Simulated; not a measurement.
## TiSi2: 5 runs along one coordinate

System: TiSi2 (3 atoms in the cell).
Method: Kohn-Sham DFT of a periodic cell, PBE, built-in PAW, no spin polarisation.

The 5 runs differ only in the geometry, by an even scaling of the cell at fixed fractional positions. The structure was built on a prototype by a generator; it need not be a known phase.

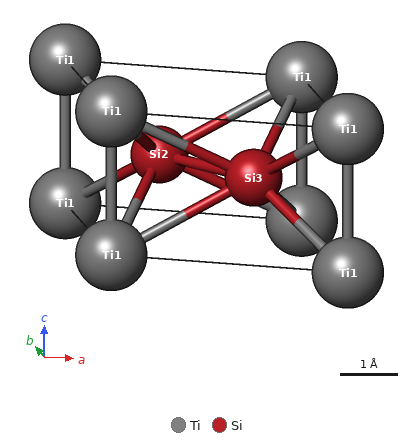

Figure 1. The structure of run 3 (ball-and-stick view of the cell of the calculation, seen slightly off an axis; atoms are numbered from 1 in the order of the input).

### Input of run 3
```yaml
crystal:
  lattice:
    - [4.4036119702, 0.0, 0.0]
    - [-2.2018059851, 3.8136404663, 0.0]
    - [0.0, 0.0, 2.5779708254]
  atoms:
    - { symbol: Ti, position: [0.0, 0.0, 0.0] }
    - { symbol: Si, position: [0.33333, 0.66667, 0.5] }
    - { symbol: Si, position: [0.66667, 0.33333, 0.5] }
hamiltonian:
  xc: pbe
  pseudopotentials: { kind: paw }
kpoints:
  mp_grid: { grid: [7, 7, 10] }
scf:
  occupations: { method: fermi_dirac, width: 0.05 }
output:
  forces: true
  stress: true
  eigenvalues: true
```

Command:
```bash
dft run input.yaml --threads 2 --pin off --max-ram 5632MiB --backend cpu --events-out ev --progress --plain --runs-dir out
```

Lattice vectors (Å) and fractional positions of run 3:
```
   4.403612    0.000000    0.000000
  -2.201806    3.813640    0.000000
   0.000000    0.000000    2.577971
Ti  0.000000  0.000000  0.000000
Si  0.333330  0.666670  0.500000
Si  0.666670  0.333330  0.500000
```

Run 4 differs from it as follows:
```diff
-    - [4.4036119702, 0.0, 0.0]
-    - [-2.2018059851, 3.8136404663, 0.0]
-    - [0.0, 0.0, 2.5779708254]
+    - [4.4322076543, 0.0, 0.0]
+    - [-2.2161038272, 3.8384050593, 0.0]
+    - [0.0, 0.0, 2.5947113648]
```

### Results, with one run withheld

| run | volume per atom (Å³) | free energy per atom, from the lowest run given (meV) | pressure (GPa) |
| --- | --- | --- | --- |
| 1 | 13.299 | 20.70 | 9.31 |
| 2 | 13.865 | 0.00 | 2.65 |
| 3 | 14.431 | 0.42 | −2.67 |
| 4 | 14.714 | ? | ? |
| 5 | 14.997 | 17.41 | −6.77 |

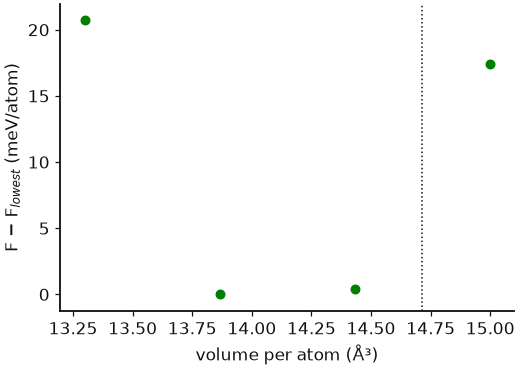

Figure 2. Free energy per atom of the runs given; the dotted line marks run 4.

What should run 4 give?

A quadratic polynomial in V^(−2/3) (the Birch–Murnaghan form), fitted to the 4 runs given, misses them by at most 0.12 meV per atom. With x = V^(−2/3) − 0.17114 Å⁻², it reads F = −2.1301 + 96.116 x + 4.5008e+05 x² (meV per atom). At run 4 it gives 6.96 meV per atom, and the run itself gives 7.11. The slope of the fit gives a pressure −dF/dV of −4.89 GPa there, and the run prints −4.86 GPa. The fit has its minimum at 14.138 Å³ per atom, where V d²F/dV² gives 133 GPa. Cell shape and fractional positions are held, so this is the stiffness under even scaling; the relaxed bulk modulus wasn't computed.

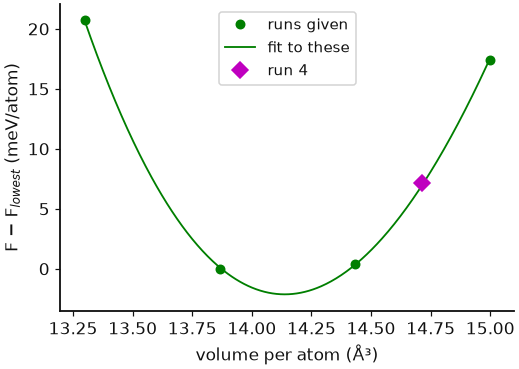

Figure 3. The fit and the withheld run.

### Output, shortened to warnings, some set-up lines, iterations and results (run 4)
```
Warning: the atoms were moved onto the symmetric positions of the space group found under crystal.symmetry.tolerance 1.0e-5 (fractional; no operation is sought that the atoms, as they stand in a round, miss by more than twice it, and no atom is moved by as much as it), and the run uses the moved positions. Before a round's move an operation carried an atom to 4.43e-5 Å from where it should land, …
Basis set: ecut = 420 eV, 879 PW (Γ), exchange–correlation on 60×60×36 points (8 copies of the dense FFT grid, shifted against one another)
Symmetry: 24 space group operations
k-points: 48 of 490
Initial density: superposition of atomic densities (neutral atoms: chi_scale 0, normalization atom), corrected by the library's trained network
[...]
SCF iter   1: F=—  HF=-3772.001692 eV  |F-HF|=—  |Δ(HF+E_count)|=         —  Δρ=5.47e-3  dr2=1.70e-2  ethr=1.77e-3  ⟨swp⟩=5.1  Hψ=3769  notcnv=0
SCF iter   2: F=—  HF=-3772.000598 eV  |F-HF|=—  |Δ(HF+E_count)|=   1.09e-3  Δρ=3.38e-3  dr2=7.63e-3  ethr=8.51e-5  ⟨swp⟩=1.0  Hψ=1058  notcnv=0
SCF iter   3: F=—  HF=-3771.999762 eV  |F-HF|=—  |Δ(HF+E_count)|=   8.37e-4  Δρ=3.63e-4  dr2=3.67e-5  ethr=3.82e-5  ⟨swp⟩=2.0  Hψ=806  notcnv=0
SCF iter   4: F=—  HF=-3771.999752 eV  |F-HF|=—  |Δ(HF+E_count)|=   1.01e-5  Δρ=9.66e-5  dr2=3.04e-6  ethr=1.83e-7  ⟨swp⟩=2.0  Hψ=1119  notcnv=0
SCF iter   5: F=—  HF=-3771.999751 eV  |F-HF|=—  |Δ(HF+E_count)|=   8.19e-7  Δρ=1.60e-5  dr2=1.65e-7  ethr=1.52e-8  ⟨swp⟩=2.8  Hψ=1175  notcnv=0
SCF iter   6: F=-3771.999751 eV  HF=-3771.999751 eV  |F-HF|=2.50e-9  |Δ(HF+E_count)|=   1.59e-8  Δρ=2.40e-6  dr2=3.57e-9  ethr=5.00e-10  ⟨swp⟩=4.1  Hψ=2063  notcnv=0
SCF 1 converged in 6 iterations: F = -3771.999751 eV  dr2 = 3.57e-9
SCF converged after 6 iterations
Free energy (F): -3771.999751 eV
Harris-Foulkes:  -3771.999751 eV  (|F-HF|=2.50e-9)
Internal energy: -3771.979480 eV  (E = F + TS)
E sigma→0 (E₀):  -3771.989615 eV
Entropy (-TS):   -0.020271 eV (-6.757 meV/atom)
Fermi energy:    12.390771 eV
--- Per-component energies (eV) ---
  E_band       = -118.533477
  E_kinetic    = 357.420338
  E_local      = -1074.648753  (includes V_loc(G=0)·N_el)
  E_nonlocal   = 58.758530
  E_hartree    = 467.516606
  E_xc         = -210.160401
  E_vxc        = -218.693048  (∫ρ·V_xc dr)
  E_paw        = -2073.285380  (= ΣΔE_a)
  E_vpaw       = -176.401955  (= ΣTr[D̂ρ^β])
  E_aug_tail   = 0.000155  (compensation charges beyond the density's cutoff)
  E_ewald      = -1297.580575
  E_smearing   = -0.020271  (= −TS)
  E_closure    = -0.000000  (closes the sum)
  Σ components = -3771.999751   (vs F -3771.999751, Δ=0.00e0)
--- Forces (eV/Å), atoms counted from 1 ---
  atom   1  Ti     0.00000000    -0.00000000     0.00000000
  atom   2  Si     0.00000000    -0.00000000    -0.00000000
  atom   3  Si    -0.00000000     0.00000000     0.00000000
  max |Σ_I F_I| component: 7.40e-17 eV/Å
--- Stress (GPa, compression-positive) ---
       -4.409267      -0.000000       0.000000
       -0.000000      -4.409267       0.000000
        0.000000       0.000000      -5.751491
  P = ⅓ Tr σ = -4.8567 GPa (-48.567 kbar)
```

Warnings of the run: the structure was made exactly symmetric.
